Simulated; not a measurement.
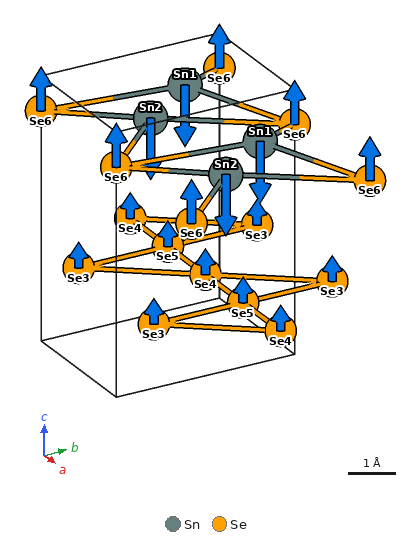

A relaxation of a crystal of SnSe2 (a generated structure, set up in P6mm). The starting structure is drawn; blue arrows show the displacements (the part carried along by the change of the cell is left out), magnified 20 times.

The picture is a ball-and-stick view of the cell of the calculation, repeated 2 × 1 × 1 with one cell outlined, seen slightly off an axis.

All numbers below come from DFT PBE, scalar-relativistic, plane waves, PAW. Set-up: plane-wave cutoff 420 eV; k-point mesh 12 × 12 × 6; occupations gaussian; smearing width 0.1 eV; no spin polarisation; cell and atoms relaxed; force threshold 0.01 eV/Å; at most 80 steps.

What did the optimiser do to the structure, and how much energy did it gain?

After 7 accepted moves (8 points after the start) the energy has fallen by 1.0 meV per atom. The largest force component goes from 0.02 to 0.0025 eV/Å. Pressure: −0.30 GPa at the start and 0.02 GPa at the end. The SCF was repeated once at an unchanged geometry on a basis and grid sized afresh for the cell, which shifted the energy by less than 0.05 meV per atom at most. The largest moves relative to the cell, 0.069 Å, are those of Sn1 and Sn2. Sn1 goes along −c. By element the largest moves are Sn 0.069 Å, Se 0.050 Å. Cell: a = b 5.586 → 5.544 Å (−0.7 %), c 5.834 → 5.832 Å (0.0 %). Volume −1.5 %. Some distances before and after: Sn1–Se3 3.100 → 3.178 Å, Sn1–Se6 3.244 → 3.209 Å, Se3–Se4 2.793 → 2.772 Å. Among the angles between lasting bonds that change: Sn1–Se3–Sn2 62.7° → 60.5°. The space group stays P6mm (No. 183). The run took 3.7 min on 1 thread of AMD EPYC 9R45 96-Core Processor (Zen 5), with other jobs on the host, peak memory 0.76 GiB.

Limits of the set-up: without a dispersion correction the spacing of layers or molecules that only dispersion holds together is unreliable.
